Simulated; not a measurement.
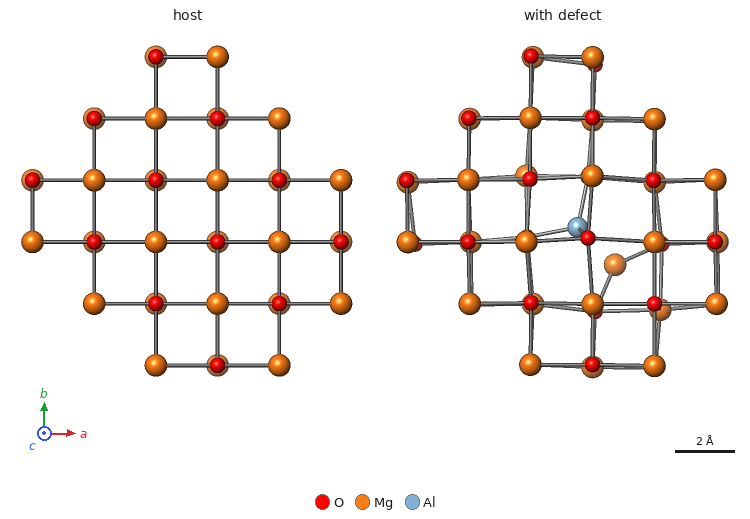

Left: perfect MgO. Right: the same region with one point defect, after relaxing the atoms in a supercell of 64 sites. A ball-and-stick model of the atoms within 6.0 Å of one point, in a slice 3.4 Å thick across the line of sight, seen along the c axis.

The calculation used DFT, PBEsol, PAW, plane waves. Settings: plane-wave cutoff 420 eV; k-point mesh 1 × 1 × 1; mesh shifted by (0.25, 0.25, 0.25); collinear spin. Fermi-Dirac smearing of 0.01 eV. The axes drawn are those of the host's conventional cell.

**What kind of defect was made?**

An extra aluminium atom is put between the host's atoms (an interstitial).

The charge state of the cell is 0.

**What does the relaxation do around it?**

The Al atom starts with 4 O at 1.82 to 1.83 Å, 4 Mg at 1.82 to 1.83 Å around its place and ends with 3 O at 1.79 to 1.80 Å. Of the host's atoms, a magnesium atom moves furthest from its site, by 1.34 Å. The Al atom itself moves 0.95 Å from where it was put. The cell's net moment is 0.95 μB.

Limits of the set-up: the periodic images lie only 8.4 Å apart, so the values are limited by the cell's size.

The PBEsol relaxation behind this (65 atoms in its input) took 14 s of wall time on one NVIDIA GB200 GPU, with 8 threads of Arm Neoverse V2. The command was `dft run in.yaml --threads 8 --pin off --max-ram 118750MiB --runs-dir r --events-out ev --progress --plain --backend cuda --devices 0, --max-vram 170GiB`. The machine was shared, so the time is rough. The program was a development build.
